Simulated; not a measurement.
**TiO: a changed input and its effect**

System: TiO (Fm-3m, 4 atoms in the cell).
Method of the first run: DFT with PBE, PAW plane waves, spin-polarised.

The structure is a generated one, with these elements put on the sites of a known structure type; it need not be a known phase. Text and figures count atoms from 1; the logs count them from 0 in places.

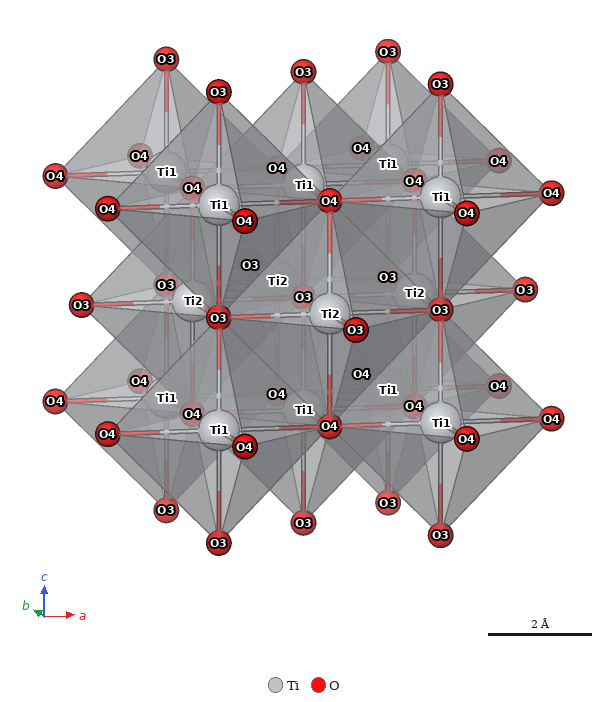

The structure as given in the input (polyhedral view of the cell 2 times as large as that of the calculation, set on its symmetry axes, seen slightly off an axis; polyhedra are completed across the faces of the cell; atoms are numbered from 1 in the order of the input).

### Input file, the first run
```yaml
crystal:
  lattice:
    - [2.22016032, 2.22016032, 0.0]
    - [-2.22016032, 2.22016032, 0.0]
    - [0.0, 0.0, 4.44032064]
  atoms:
    - { symbol: Ti, position: [0.0, 0.0, 0.0] }
    - { symbol: Ti, position: [0.5, 0.5, 0.5] }
    - { symbol: O, position: [0.0, 0.0, 0.5] }
    - { symbol: O, position: [0.5, 0.5, 0.0] }
kpoints:
  mp_grid: { grid: [6, 6, 4], shift: [0, 0, 0] }
magnetization:
  spin_polarized: true
scf:
  occupations: { method: fermi_dirac }
hamiltonian:
  pseudopotentials: { kind: paw }
  xc: pbe
basis:
  ecutwfc: 420
output:
  forces: true
  stress: true
  eigenvalues: true
```

Launched with:
```bash
dft run input.yaml --threads 1 --pin off --max-ram 2560MiB --backend cpu --events-out ev --progress --plain --runs-dir out
```

Hardware: 1 thread of an Arm (aarch64) CPU, shared host.

### Output, shortened to warnings, some set-up lines, iterations and results (the first run)
```
Basis set: ecut = 420 eV, 855 PW (Γ), exchange–correlation on 48×48×60 points (8 copies of the dense FFT grid, shifted against one another)
Symmetry: 32 space group operations
k-points: 30 of 144
Initial density: superposition of atomic densities (chi_scale 0.1, normalization cell, long waves kept (reshape's long-wave potential 0.00 eV rms))
[...]
SCF iter   1: F=—  HF=-6138.991268 eV  |F-HF|=—  |Δ(HF+E_count)|=         —  Δρ=5.86e-2 (↑5.86e-2 ↓5.86e-2)  dr2=5.39e0  dr2_m=0.00e0  M=0.000 μB ∫|m|=0.000 μB  β_m=0.30  …
SCF iter   2: F=—  HF=-6135.676896 eV  |F-HF|=—  |Δ(HF+E_count)|=    3.31e0  Δρ=1.07e-1 (↑1.07e-1 ↓7.35e-2)  dr2=1.04e0  dr2_m=3.15e0  M=3.807 μB ∫|m|=3.807 μB  ethr=3.10e-3  …
SCF iter   3: F=—  HF=-6137.698567 eV  |F-HF|=—  |Δ(HF+E_count)|=         —  Δρ=4.39e-2 (↑2.59e-2 ↓4.39e-2)  dr2=7.33e-1  dr2_m=3.10e-1  M=2.426 μB ∫|m|=2.427 μB  β_m=0.30  …
SCF iter   4: F=—  HF=-6137.709864 eV  |F-HF|=—  |Δ(HF+E_count)|=   1.13e-2  Δρ=3.53e-2 (↑2.28e-2 ↓3.53e-2)  dr2=1.92e-1  dr2_m=2.82e-1  M=2.171 μB ∫|m|=2.172 μB  β_m=0.65  …
SCF iter   5: F=—  HF=-6137.943030 eV  |F-HF|=—  |Δ(HF+E_count)|=   2.33e-1  Δρ=1.92e-2 (↑1.66e-2 ↓1.92e-2)  dr2=3.01e-2  dr2_m=1.17e-1  M=1.541 μB ∫|m|=1.542 μB  β_m=0.82  …
SCF iter   6: F=—  HF=-6138.060897 eV  |F-HF|=—  |Δ(HF+E_count)|=   1.18e-1  Δρ=6.72e-3 (↑6.72e-3 ↓4.89e-3)  dr2=1.33e-2  dr2_m=9.20e-3  M=0.891 μB ∫|m|=0.892 μB  β_m=0.89  …
SCF iter   7: F=—  HF=-6138.072231 eV  |F-HF|=—  |Δ(HF+E_count)|=   1.13e-2  Δρ=3.52e-3 (↑3.52e-3 ↓2.94e-3)  dr2=1.44e-3  dr2_m=3.81e-3  M=0.640 μB ∫|m|=0.640 μB  β_m=0.94  …
SCF iter   8: F=—  HF=-6138.078726 eV  |F-HF|=—  |Δ(HF+E_count)|=   6.49e-3  Δρ=1.89e-3 (↑1.52e-3 ↓1.89e-3)  dr2=2.20e-4  dr2_m=1.12e-3  M=0.402 μB ∫|m|=0.402 μB  β_m=0.97  …
SCF iter   9: F=—  HF=-6138.081841 eV  |F-HF|=—  |Δ(HF+E_count)|=   3.12e-3  Δρ=5.57e-4 (↑5.13e-4 ↓5.57e-4)  dr2=1.99e-5  dr2_m=1.09e-4  M=0.136 μB ∫|m|=0.136 μB  β_m=0.99  …
SCF iter  10: F=—  HF=-6138.082185 eV  |F-HF|=—  |Δ(HF+E_count)|=   3.44e-4  Δρ=2.55e-4 (↑2.55e-4 ↓2.39e-4)  dr2=2.30e-6  dr2_m=2.38e-5  M=0.061 μB ∫|m|=0.061 μB  β_m=0.99  …
SCF iter  11: F=—  HF=-6138.081827 eV  |F-HF|=—  |Δ(HF+E_count)|=         —  Δρ=1.55e-5 (↑1.55e-5 ↓1.55e-5)  dr2=1.27e-7  dr2_m=0.00e0  M=0.000 μB ∫|m|=0.000 μB  β_m=0.99  …
SCF iter  12: F=-6138.081827 eV  HF=-6138.081827 eV  |F-HF|=2.20e-8  |Δ(HF+E_count)|=   1.14e-7  Δρ=5.66e-6 (↑5.66e-6 ↓5.66e-6)  dr2=4.58e-8  dr2_m=0.00e0  M=0.000 μB …
SCF 1 converged in 12 iterations: F = -6138.081827 eV  dr2 = 4.58e-8
SCF converged after 12 iterations
Magnetization: 0.0000 μB (18.0000 up, 18.0000 down)
Absolute magnetization: 0.0000 μB (∫|ρ↑−ρ↓|)
Spin contamination: 0.0000 ħ² per cell (⟨S²⟩ above its minimum at these occupations)
Per-site moments (μB) at R_I (Å): [(0.0, 0.9158161320000001), (0.0, 0.9158161320000001), (0.0, 0.9158161320000001), (0.0, 0.9158161320000001)]
Free energy (F): -6138.081827 eV
Harris-Foulkes:  -6138.081827 eV  (|F-HF|=2.20e-8)
Internal energy: -6137.952995 eV  (E = F + TS)
E sigma→0 (E₀):  -6138.017411 eV
Entropy (-TS):   -0.128833 eV (-32.208 meV/atom)
Fermi energy:    15.406392 eV
--- Per-component energies (eV) ---
  E_band       = -260.783554
  E_kinetic    = 894.050364
  E_local      = -1991.389188  (includes V_loc(G=0)·N_el)
  E_nonlocal   = 115.185900
  E_hartree    = 783.780112
  E_xc         = -342.240259
  E_vxc        = -432.065855  (∫ρ·V_xc dr)
  E_paw        = -2412.150704  (= ΣΔE_a)
  E_vpaw       = -414.126268  (= ΣTr[D̂ρ^β])
  E_aug_tail   = 0.005171  (compensation charges beyond the density's cutoff)
  E_ewald      = -3185.194391
  E_smearing   = -0.128833  (= −TS)
  E_closure    = -0.000000  (closes the sum)
  Σ components = -6138.081827   (vs F -6138.081827, Δ=0.00e0)
--- Forces (eV/Å), atoms counted from 1 ---
  atom   1  Ti     0.00000000     0.00000000     0.00000000
  atom   2  Ti     0.00000000     0.00000000    -0.00000000
  atom   3  O     -0.00000000    -0.00000000    -0.00000000
  atom   4  O      0.00000000    -0.00000000     0.00000000
  max |Σ_I F_I| component: 1.56e-29 eV/Å
--- Stress (GPa, compression-positive) ---
      -18.091999       0.000000       0.000000
        0.000000     -18.091999       0.000000
        0.000000       0.000000     -18.837883
  P = ⅓ Tr σ = -18.3406 GPa (-183.406 kbar)
```

For the second run the input was changed thus:
```diff
+  symmetry: { detect: false }
-magnetization:
-  spin_polarized: true
+  dispersion: d3bjatm
+  write_density: true
+  write_potential: true
+  elf: true
+  volumetric_format: npy
```

How does the second run compare with the first run?

The total energies belong to different models, so their difference says nothing on which is more stable or more accurate. The pressure goes from −18.34 to −22.95 GPa. The SCF takes 6 iterations against 12. The irreducible k-points go from 30 to 76. The two runs start from different initial densities, which also moves the count.

### Output, shortened to warnings, some set-up lines, iterations and results (the second run)
```
Basis set: ecut = 420 eV, 855 PW (Γ), exchange–correlation on 48×48×60 points (8 copies of the dense FFT grid, shifted against one another)
Symmetry: 1 space group operations
k-points: 76 of 144 (time reversal used)
Initial density: superposition of atomic densities (neutral atoms: chi_scale 0, normalization atom), corrected by the library's trained network
[...]
SCF iter   1: F=—  HF=-6139.425602 eV  |F-HF|=—  |Δ(HF+E_count)|=         —  Δρ=5.20e-3  dr2=9.98e-3  ethr=1.77e-3  ⟨swp⟩=4.5  Hψ=13646  notcnv=0
SCF iter   2: F=—  HF=-6139.424216 eV  |F-HF|=—  |Δ(HF+E_count)|=   1.39e-3  Δρ=2.73e-3  dr2=2.78e-3  ethr=2.77e-5  ⟨swp⟩=1.1  Hψ=2588  notcnv=0
SCF iter   3: F=—  HF=-6139.423857 eV  |F-HF|=—  |Δ(HF+E_count)|=   3.58e-4  Δρ=3.77e-4  dr2=5.46e-5  ethr=7.71e-6  ⟨swp⟩=1.9  Hψ=2262  notcnv=0
SCF iter   4: F=—  HF=-6139.423536 eV  |F-HF|=—  |Δ(HF+E_count)|=   3.21e-4  Δρ=1.04e-4  dr2=1.87e-6  ethr=1.52e-7  ⟨swp⟩=2.0  Hψ=3151  notcnv=0
SCF iter   5: F=-6139.423537 eV  HF=-6139.423537 eV  |F-HF|=4.30e-9  |Δ(HF+E_count)|=   8.80e-7  Δρ=1.19e-5  dr2=4.56e-8  ethr=5.19e-9  ⟨swp⟩=2.9  Hψ=3556  notcnv=0
SCF iter   6: F=-6139.423537 eV  HF=-6139.423537 eV  |F-HF|=1.86e-10  |Δ(HF+E_count)|=   1.59e-8  Δρ=2.82e-6  dr2=2.92e-9  ethr=1.27e-10  ⟨swp⟩=4.2  Hψ=9611  notcnv=0
SCF 1 converged in 6 iterations: F = -6139.423537 eV  dr2 = 2.92e-9
SCF converged after 6 iterations
Free energy (F): -6139.423537 eV
Harris-Foulkes:  -6139.423537 eV  (|F-HF|=1.86e-10)
Internal energy: -6139.294706 eV  (E = F + TS)
E sigma→0 (E₀):  -6139.359121 eV
Entropy (-TS):   -0.128831 eV (-32.208 meV/atom)
Fermi energy:    15.406482 eV
--- Per-component energies (eV) ---
  E_band       = -260.780890
  E_kinetic    = 894.050445
  E_local      = -1991.387056  (includes V_loc(G=0)·N_el)
  E_nonlocal   = 115.185450
  E_hartree    = 783.778116
  E_xc         = -342.240491
  E_vxc        = -432.066161  (∫ρ·V_xc dr)
  E_paw        = -2412.150242  (= ΣΔE_a)
  E_vpaw       = -414.125536  (= ΣTr[D̂ρ^β])
  E_aug_tail   = 0.005171  (compensation charges beyond the density's cutoff)
  E_ewald      = -3185.194391
  E_disp       = -1.341710  (pairwise vdW)
  E_smearing   = -0.128831  (= −TS)
  E_closure    = -0.000000  (closes the sum)
  Σ components = -6139.423537   (vs F -6139.423537, Δ=0.00e0)
--- Forces (eV/Å), atoms counted from 1 ---
  atom   1  Ti     0.00000004     0.00000027     0.00000066
  atom   2  Ti     0.00000002     0.00000028     0.00000009
  atom   3  O      0.00000002     0.00000010     0.00000017
  atom   4  O      0.00000001     0.00000010     0.00000008
  max |Σ_I F_I| component: 9.90e-7 eV/Å
--- Stress (GPa, compression-positive) ---
      -22.698766       0.000002      -0.000017
        0.000002     -22.698764       0.000021
       -0.000017       0.000021     -23.443947
  P = ⅓ Tr σ = -22.9472 GPa (-229.472 kbar)
```

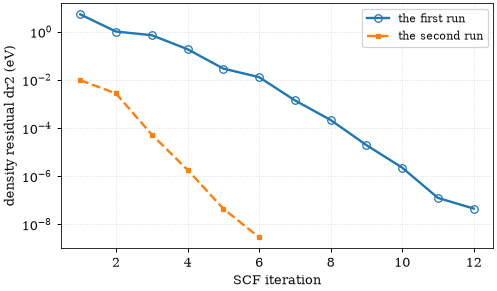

Convergence of the two runs: density residual dr2 against the SCF iteration. The first run takes 12 iterations in all, and the second run takes 6.

### The two runs side by side

```csv
quantity,the first run,the second run
outcome,converged,converged
free energy per atom (eV),−1534.5205,−1534.8559
"energy per atom, smearing taken to zero (eV)",−1534.5044,−1534.8398
net moment of the cell (μB),0.00,–
absolute moment of the cell (μB),0.00,–
pressure (GPa),−18.34,−22.95
largest force (eV/Å),0.000,0.000
SCF iterations,12,6
irreducible k-points,30,76
plane waves at Γ,855,855
wall time (shared host),4.9 s,10 s
```

For the first run: Warnings: spin is on but no starting moments are given; no lower state was ruled out. The cell is under a tension of 18.3 GPa at this level, so it is not at its volume of zero pressure. For the second run: These settings are looser than, or depart from, a standard set-up, so the numbers are not reference values for this system.
